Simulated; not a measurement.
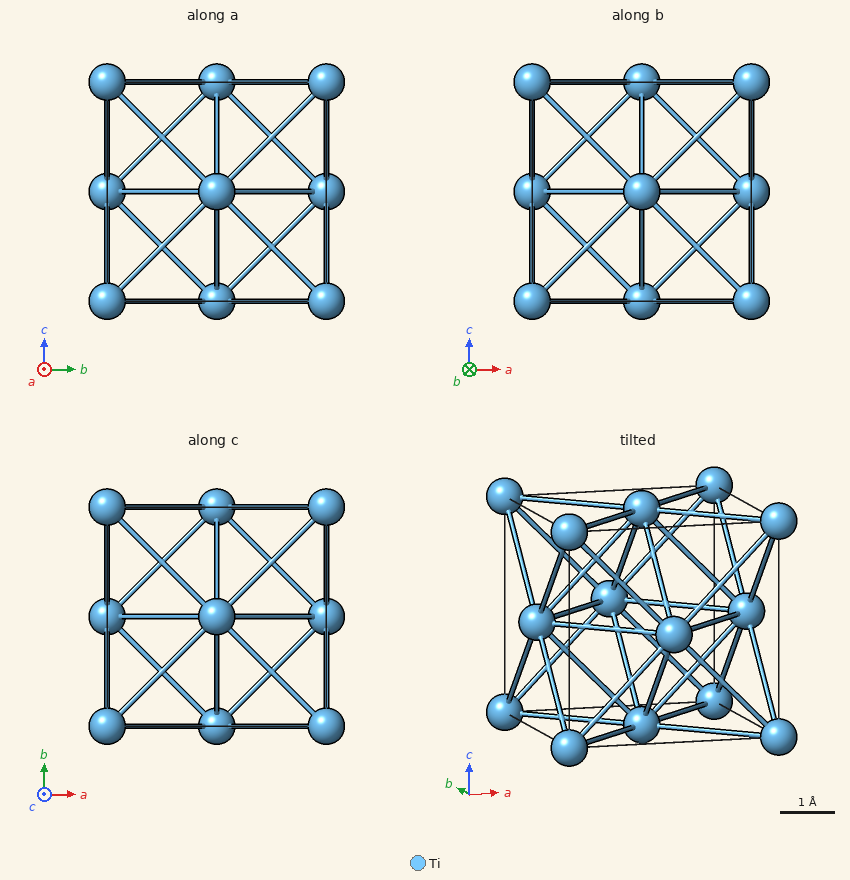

This ball-and-stick model is shown along the a axis, along the b axis, along the c axis and slightly off an axis. The lines enclose the conventional unit cell; boundary atoms appear with their images.

Lattice parameters: a = 4.112 Å, b = 4.112 Å, c = 4.112 Å, α = 90.00°, β = 90.00°, γ = 90.00°.

Q: Convert the drawing into a table of Wyckoff sites.

A: Space group Fm-3m (No. 225).
```
atom  site       x       y       z
  Ti    4a  0.0000  0.0000  0.0000
```

The cell started as a structure type filled with this element by a generator (whether the element takes this form wasn't checked). Earlier steps of the study may have refined or changed the cell and positions. An electronic-structure calculation with the program was run on it.

Cost: a run of the PBE equation of state behind this took 2.3 s of wall time on 2 threads of Arm Neoverse V2, with a peak memory of 0.28 GiB. The host was shared with other jobs. The program was a development build.
